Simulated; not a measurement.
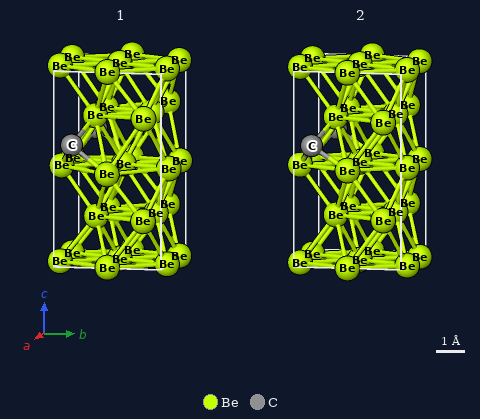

Two geometries of a defect cell of composition Be16C, drawn at one scale. One is the start of a relaxation, the other its converged end. Style: ball-and-stick. Shown: the cell of the calculation (origin shifted), slightly off an axis.

These are results of an electronic-structure code, DFT PBE, scalar-relativistic, plane waves, PAW, not measurements. (plane-wave cutoff 420 eV; k-point mesh 2 × 3 × 2; occupations fermi dirac; smearing width 0.1 eV; no spin polarisation; atoms relaxed in a fixed cell; force threshold 0.08 eV/Å; at most 25 steps)

Which of the two is the end point?

Structure 1 is the relaxed one. It is an interstitial C in hcp Be. The run prepares the start of a later molecular dynamics calculation, from a guessed geometry. Over 5 geometry steps the energy falls by 0.721 eV per cell of the calculation. The largest force component goes from 1.6 to 0.042 eV/Å. A Be atom moves most: 0.16 Å roughly along [0 3 −1]. By element the largest moves are Be 0.16 Å, C 0.02 Å. The cell stays as it was. Among the contacts that change: Be–Be 2.229 → 2.478 Å, Be–Be 2.229 → 2.435 Å, Be–Be 2.290 → 2.488 Å, Be–Be 2.290 → 2.092 Å. Among the angles between lasting bonds that change: Be–C–Be 92.7° → 86.7°, Be–C–Be 91.9° → 86.7°, Be–C–Be 90.6° → 95.7°. Cost: 13 s on 1 thread of Arm Neoverse V1, on a shared host, peak memory 0.31 GiB.

Limits of the set-up: the k-point mesh may be coarse for a cell with partly filled bands; the program's low-accuracy preset was used; the periodic images lie only 4.0 Å apart, so the values are limited by the cell's size.
